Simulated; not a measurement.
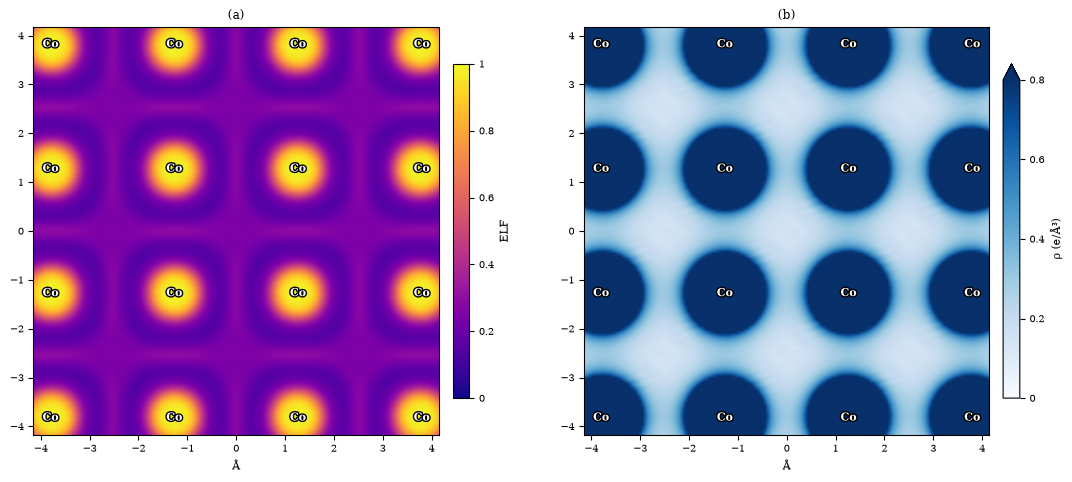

Co. (a) ELF; (b) valence electron density on the (010) plane of the conventional cell.

Space group Cmcm; set up as Co, beta-Sn type; a generated structure, not necessarily the stable one; changed on purpose from its base cell (volume × 1.12); computed pressure about −18 GPa in this cell; computed without spin polarisation.

Method: DFT, RPBE, plane waves (420 eV) with PAW, scalar-relativistic.

The density is the valence pseudo-density of a PAW calculation; it isn't the true density close to the nuclei.

Read the bonding off the picture.

Answer.
- The section cuts through Co sites.
- Co–Co (2.53 Å): the density is about 0.3 e/Å³ at the midpoint; the ELF is about 0.30 at the midpoint; no shared electron pair shows on this line.
- Between the atoms the lowest density in this plane is 0.14 e/Å³.
- The features right at Co lie inside the PAW spheres, where the map follows smoothed inner orbitals and isn't to be read closely.

Does the calculation make it a metal, or give it a gap?

Answer. It has no gap at the Fermi level in this calculation.

Run time: the RPBE equation of state behind this (2 atoms in its input) took 28 s on 2 threads of Arm Neoverse V2. Command: `dft run input.yaml --threads 2 --pin off --max-ram 5120MiB --backend cpu --events-out ev --progress --plain --runs-dir out`. The host was shared, and the program was a development build.
